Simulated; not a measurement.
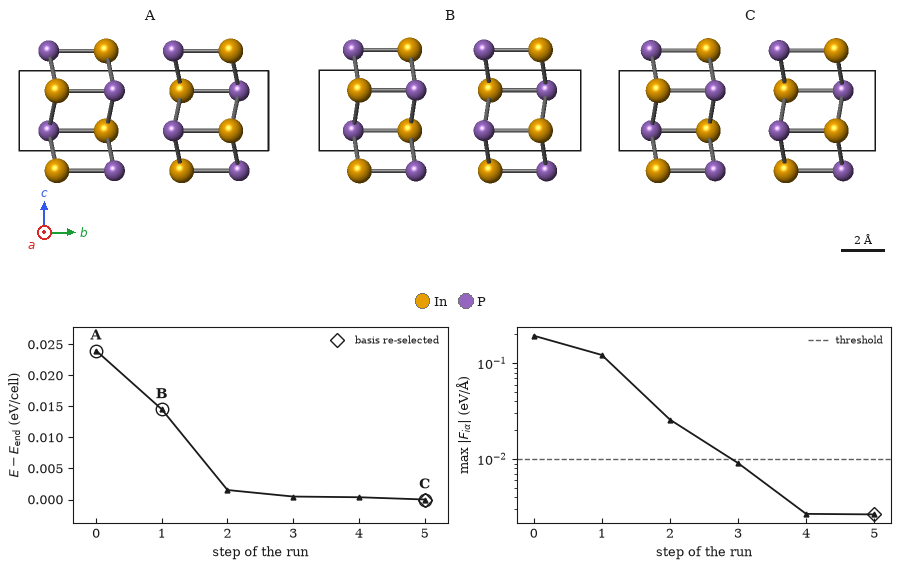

Frames of a relaxation of solid InP (built on the TlCl-63 type type), marked on the history of the run. A ball-and-stick model of the conventional cell (2 times the calculation's cell), seen along the a axis. Lengths and directions refer to the drawn axes.

Computed with DFT, r2SCAN+rVV10, plane waves, PAW. Settings: plane-wave cutoff 500 eV; k-point mesh 6 × 6 × 6; occupations fermi dirac; smearing width 0.03 eV; no spin polarisation; cell and atoms relaxed; force threshold 0.01 eV/Å; at most 120 steps.

> What happens along the run?

The largest moves relative to the cell, 0.081 Å, are those of P atoms. Largest moves by element: P 0.081 Å, In 0.006 Å. The drawn cell changes as follows: a 3.743 → 3.751 Å (+0.2 %), b 11.851 → 12.165 Å (+2.6 %), c 3.799 → 3.813 Å (+0.4 %); the volume changes by +3.3 %. Near-neighbour distances that change, for instance: In–P 2.731 → 2.716 Å. Bond angles that change, for instance: P–In–P 163.2° → 166.0°, In–P–In 163.2° → 166.0°. The space group stays Cmcm (No. 63). The energy falls by 24.0 meV per cell of the calculation in 4 accepted moves (5 points after the start). Largest force component: 0.19 eV/Å at the start, 0.0027 eV/Å at the end. The pressure goes from 0.88 to 0.00 GPa. The SCF was repeated once at an unchanged geometry on a basis and grid sized afresh for the cell, which shifted the energy by 0.4 meV per cell of the calculation at most. Energy changes below include the shifts from bases selected anew. From step 0 to 1: P atoms move most (0.15 Å), volume +6.4 %, energy −9.5 meV per cell of the calculation. From step 1 to 5: P atoms move most (0.06 Å), volume −3.0 %, energy −14.5 meV per cell of the calculation.

```csv
step,"E − E(0), meV/atom","largest force component, eV/Å","pressure, GPa","volume, Å³/atom",note
0,0.00,0.1938,0.88,21.064,
1,-2.37,0.1220,-0.59,22.418,
2,-5.62,0.0258,-0.19,21.924,
3,-5.88,0.0091,0.06,21.720,
4,-5.91,0.0027,-0.01,21.748,
5,-6.00,0.0027,0.00,21.748,"same geometry, new basis"
```

Run time: the r2SCAN+rVV10 relaxation behind this (4 atoms in its input) needed 79 s (wall time) on 2 threads of Arm Neoverse V1, with a peak memory of 0.89 GiB. Command: `dft run input.yaml --threads 2 --pin off --max-ram 2211MiB --backend cpu --events-out ev --progress --plain --runs-dir out`. The host was shared, and the program was a development build.
